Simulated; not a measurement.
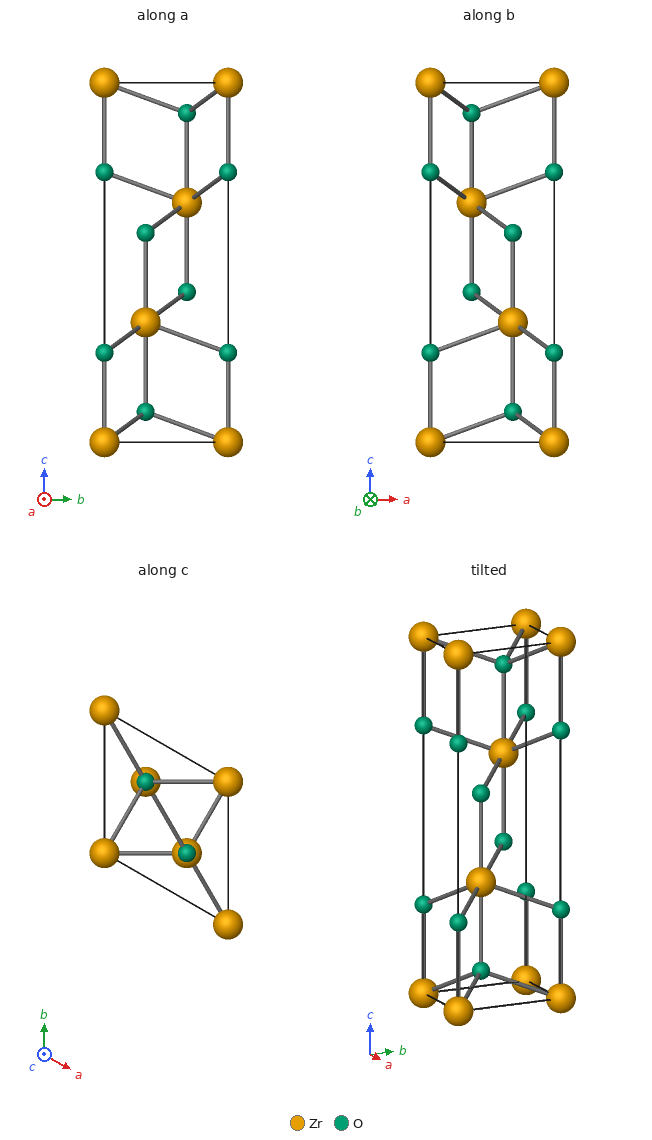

An orthographic ball-and-stick view of the structure, along the a axis, along the b axis, along the c axis and slightly off an axis. The frame is the conventional unit cell; atoms at its boundary are shown with their periodic copies.

Lattice parameters: a = 3.554 Å, b = 3.554 Å, c = 8.952 Å, α = 90.00°, β = 90.00°, γ = 120.00°. Put a along x and b in the xy plane.

From the views, write a POSCAR file, with free fractional coordinates to two decimals.

```
Zr O
1.0
     3.554    0.000    0.000
    -1.777    3.078    0.000
     0.000    0.000    8.952
Zr O
3 6
Direct
  0.00 0.00 0.00
  0.6667 0.3333 0.3333
  0.3333 0.6667 0.6667
  0.3333 0.6667 0.92
  0.00 0.00 0.75
  0.00 0.00 0.25
  0.6667 0.3333 0.08
  0.6667 0.3333 0.58
  0.3333 0.6667 0.42
```

Starting structure: a structure type filled with these elements by a generator (whether the compound takes this form wasn't checked). The cell was then strained or its atoms displaced on purpose. A calculation with the program used it as input.

Run time: the r2SCAN single point behind this (3 atoms in its input) took 1.8 s on 4 threads (processor not recorded). The program was a development build.
